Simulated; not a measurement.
A series of calculations on N

## 1. Relaxation

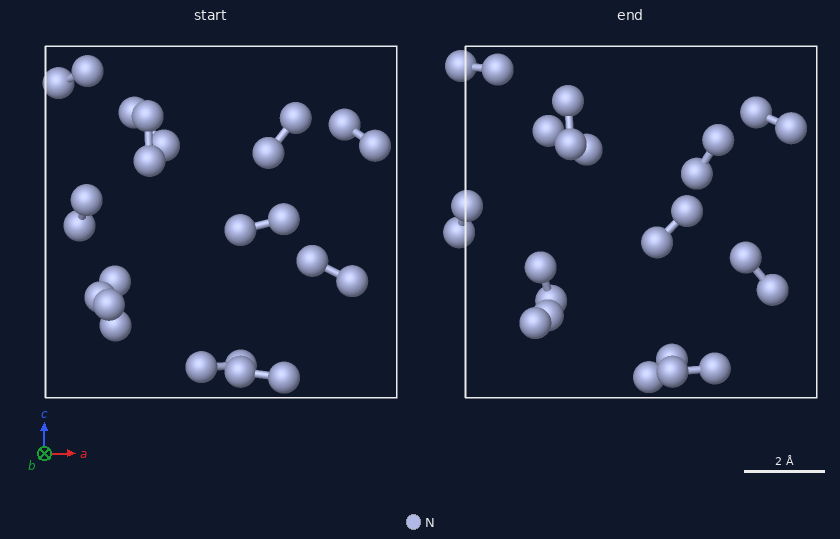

The structure of an amorphous cell of composition N before (left) and after (right) a relaxation, at one scale.

The picture is a ball-and-stick view of the cell of the calculation, seen along the b axis.

The cell holds 12 N2. The run prepares the start of a later molecular dynamics calculation, from a guessed geometry.

All numbers below come from an electronic-structure code, DFT PBE-D3(BJ), scalar-relativistic, plane waves, PAW. Set-up: plane-wave cutoff 420 eV; k-point mesh 1 × 1 × 1; occupations fermi dirac; smearing width 0.05 eV; no spin polarisation; atoms relaxed in a fixed cell; force threshold 0.3 eV/Å; at most 15 steps.

Describe what moved and what it gained.

After 10 accepted moves (13 points after the start) the energy has fallen by 70.9 meV per atom. Largest force component: 4.2 eV/Å at the start, 0.25 eV/Å at the end. The line search rejected the trial steps at points 6, 9 of the run, counted from 0. 1 step only repeated the SCF at the same geometry. The forces were under the threshold at step 5 (counted from 0), but the run went on from there. The largest moves, 1.08 Å, are those of N atoms. The lattice vectors keep their values. Among the contacts that change: N–N 1.130 → 1.102 Å. Cost: 49 s on 1 thread of Intel(R) Xeon(R) Platinum 8259CL CPU @ 2.50GHz (Skylake/Cascade Lake), on a shared host, peak memory 0.6 GiB.

Limits of the set-up: the program's low-accuracy preset was used.

## 2. Dynamics

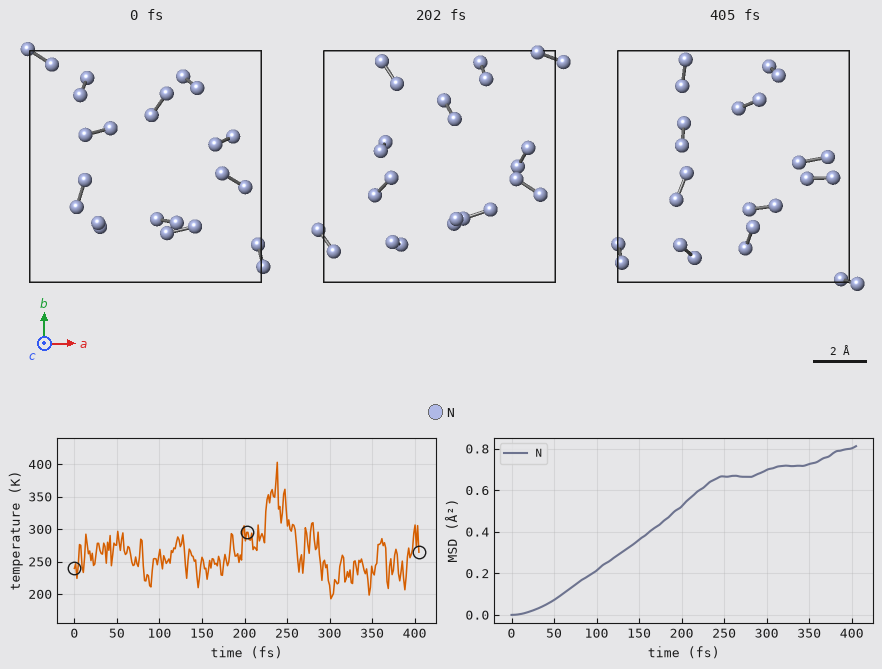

Molecular dynamics of a periodic cell with 12 N2 at 0.802 g/cm³, 405 fs long. Frames and the history of the run. The picture is a ball-and-stick view of the simulation cell, seen along the c axis. Atoms that leave the cell re-enter on the other side.

The calculation used DFT PBE-D3(BJ), scalar-relativistic, plane waves, PAW. Run with plane-wave cutoff 420 eV; k-point mesh 1 × 1 × 1; Fermi-Dirac smearing 0.05 eV; low-accuracy preset; Langevin thermostat (NVT); set temperature 250 K; time step 1.5 fs; friction 0.02 per fs.

### Describe the run.

Over the second half the temperature averages 268 K (spread ±42 K). The potential energy in the second half lies on average 14.5 meV per atom above the first frame. In the second half of the run the atoms are, in the root-mean-square, this far from where they began (common drift taken out): N 0.83 Å. The molecules turn and drift from their places.

Limits of the set-up: the program's low-accuracy preset was used.

Cost: 14 min on 1 thread of Intel(R) Xeon(R) Platinum 8259CL CPU @ 2.50GHz (Skylake/Cascade Lake) (shared host), peak memory 0.62 GiB.

## 3. Dynamics

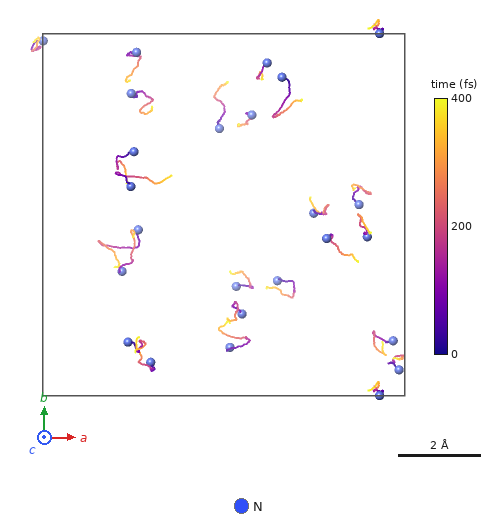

A Born-Oppenheimer molecular dynamics run of a periodic cell with 12 N2 at 0.802 g/cm³, 400 fs long. It starts from the last geometry of an earlier run, with fresh velocities. Lines trace each atom's path, coloured by time; spheres stand at the starting positions. Seen along the c axis in the simulation cell.

The calculation used DFT PBE-D3(BJ), scalar-relativistic, plane waves, PAW. Set-up: plane-wave cutoff 420 eV; k-point mesh 1 × 1 × 1; Fermi-Dirac smearing 0.05 eV; low-accuracy preset; Langevin thermostat (NVT); set temperature 250 K; time step 1 fs; friction 0.02 per fs.

Question: What do the traces tell about the motion?

Answer: Root-mean-square distances from the starting positions over the second half, with the common drift of all atoms taken out: N 0.74 Å. The heavy atoms stay within a fraction of a molecule's size of their starting places; so short a run doesn't tell a liquid from a solid. Over the second half the temperature averages 231 K (spread ±39 K). The potential energy in the second half lies on average 3.5 meV per atom below the first frame.

Limits of the set-up: the program's low-accuracy preset was used.
